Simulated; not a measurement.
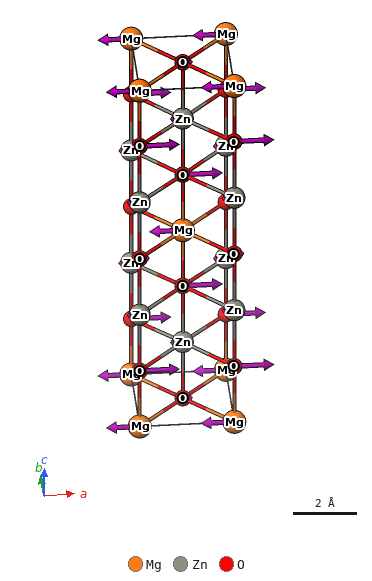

One vibrational mode of a crystal of MgZn₂O₃ (a generated structure) at the zone centre. Displacements are drawn as purple arrows; their common scale and sign are arbitrary. Style: ball-and-stick. Shown: the conventional cell (2 times the calculation's cell), from a free direction. Lengths and directions refer to the drawn axes.

Theory: DFT PBE, scalar-relativistic, plane waves, PAW.

The input:
```yaml
crystal:
  lattice:
    - [-1.5243550105, 1.5243550105, 6.4480900195]
    - [1.5243550105, -1.5243550105, 6.4480900195]
    - [1.5243550105, 1.5243550105, -6.4480900195]
  atoms:
    - { symbol: Mg, position: [0.0, 0.0, 0.0] }
    - { symbol: Zn, position: [0.6673431872, 0.6673431872, 0.0] }
    - { symbol: Zn, position: [0.3326568128, 0.3326568128, 0.0] }
    - { symbol: O, position: [0.8346136688, 0.8346136688, 0.0] }
    - { symbol: O, position: [0.5, 0.5, 0.0] }
    - { symbol: O, position: [0.1653863312, 0.1653863312, 0.0] }
basis:
  ecutwfc: 420
kpoints:
  mp_grid: { grid: [12, 12, 12] }
hamiltonian:
  xc: pbe
scf:
  occupations: { method: fixed }
output:
  eigenvalues: true
phonons:
  method: dfpt
  dielectric: true
  rigid_motions: translations
  eigenvectors: true
```

Command:
```bash
dft run input.yaml --threads 4 --pin off --max-ram 8192MiB --backend cpu --events-out ev --progress --plain --runs-dir out
```

Frequencies are those without the non-analytic (LO–TO) term.

### Give the symmetry, activity and frequency of this mode.

This is the E_u mode (doubly degenerate; one member of the set is drawn) at 262 cm⁻¹, optical level 5 of 10, counted from below, infrared-active by symmetry. The O (4e) and O (2b) sublattices move against the Mg and Zn sublattices, along a; the kinetic energy is shared as O 69 %, Mg 27 %, Zn 4 %. Its infrared intensity is 51 (D/Å)²/amu for the set.

A run of the PBE phonon calculation behind this took 8.3 min of wall time on 4 threads of Intel Xeon 6975P-C (Granite Rapids), with a peak memory of 3.9 GiB. The host was shared, and the program was a development build.
